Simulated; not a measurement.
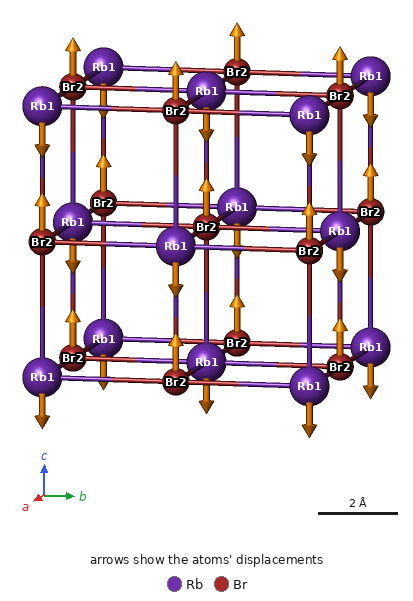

One vibrational mode of solid RbBr (a generated structure) at a fixed volume at the zone centre. The orange arrows are the displacements of the atoms (eigenvector over the root of the mass), of arbitrary overall length and sign. The picture is a ball-and-stick view of the conventional cell (4 times the calculation's cell), seen slightly off an axis. Lengths and directions refer to the drawn axes.

Method: DFT PBEsol, scalar-relativistic, plane waves, PAW. (plane-wave cutoff 420 eV; k-point mesh 6 × 6 × 6; occupations fixed; no spin polarisation)

Frequencies are those without the non-analytic (LO–TO) term.

Question: Describe the mode and give its frequency.

Answer: This is the T₁u mode (triply degenerate; one member of the set is drawn) at 70 cm⁻¹, the only optical level, infrared-active by symmetry. The Br sublattice moves against the Rb sublattice, along c; it stretches short Br–Rb bonds (3.51 Å); the kinetic energy is shared as Br 52 %, Rb 48 %. Its infrared intensity is 2.3 (D/Å)²/amu for the set. The value is the transverse one; the longitudinal partner lies at 111 cm⁻¹.

The PBEsol phonon run behind this took 8.6 s of wall time on one thread of Intel Xeon 6975P-C (Granite Rapids). Launch command: `dft run input.yaml --threads 1 --pin off --max-ram 1228MiB --backend cpu --events-out ev --progress --plain --runs-dir out`. The host was shared with other jobs. The program was a development build.
